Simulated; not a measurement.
System: KYO₂, space group R-3m (No. 166) (cell built by us, not taken from a database).

Input of the run:
```
crystal:
  lattice:
    - [1.7183189655, 0.9920719173, 6.148025876]
    - [-1.7183189655, 0.9920719173, 6.148025876]
    - [0.0, -1.9841438346, 6.148025876]
  atoms:
    - { symbol: K, position: [1.0, 0.0, 0.0] }
    - { symbol: "Y", position: [0.5, 0.5, 0.5] }
    - { symbol: O, position: [0.2288737478, 0.2288737478, 0.2288737478] }
    - { symbol: O, position: [0.7711262522, 0.7711262522, 0.7711262522] }
kpoints:
  mp_grid: { grid: [8, 8, 8] }
hamiltonian:
  xc: pbesol
scf:
  occupations: { method: fixed }
phonons:
  method: dfpt
  dielectric: true
  qpoints: [[0, 0, 0]]
  rigid_motions: translations
```

Command:
```bash
dft run input.yaml --threads 2 --pin off --max-ram 2211MiB --backend cpu --events-out ev --progress --plain --runs-dir out
```

Calculation: Born effective charges by linear response at the zone centre, in units of the proton charge, Cartesian axes of the given cell; DFT, PBEsol, plane waves, PAW. Level: PBEsol, no spin polarisation.

- periodic directions: 3
- potentials: PAW
- wave cutoff: 420 eV
- k mesh: 8×8×8

Predict the mean Born effective charge of each atom. The cases: K; Y; O 1; O 2.

The largest in size is that of Y, 3.54 e, and the charges add up to 0.00 e. Y is the most anisotropic: its diagonal components run from 2.34 to 4.14 e. The Born charge xx, in e, is 1.038 for K, 4.143 for Y, −2.591 for O 1 and −2.591 for O 2. The Born charge zz, in e, is 1.547 for K, 2.339 for Y, −1.943 for O 1 and −1.943 for O 2.

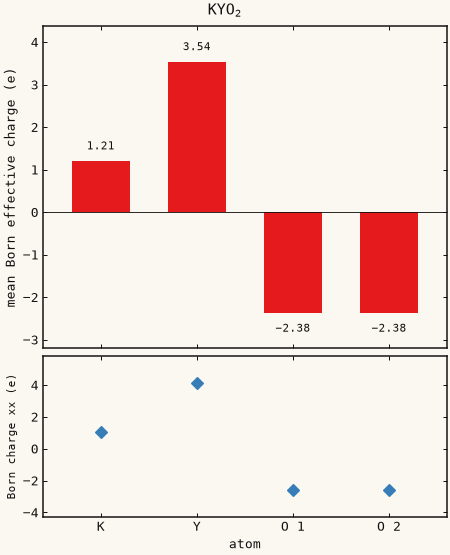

Time and hardware: the PBEsol phonon run behind this needed 2 min on 2 threads of Intel Xeon 6975P-C (Granite Rapids). The host was shared, so the time is rough. The program was a development build.
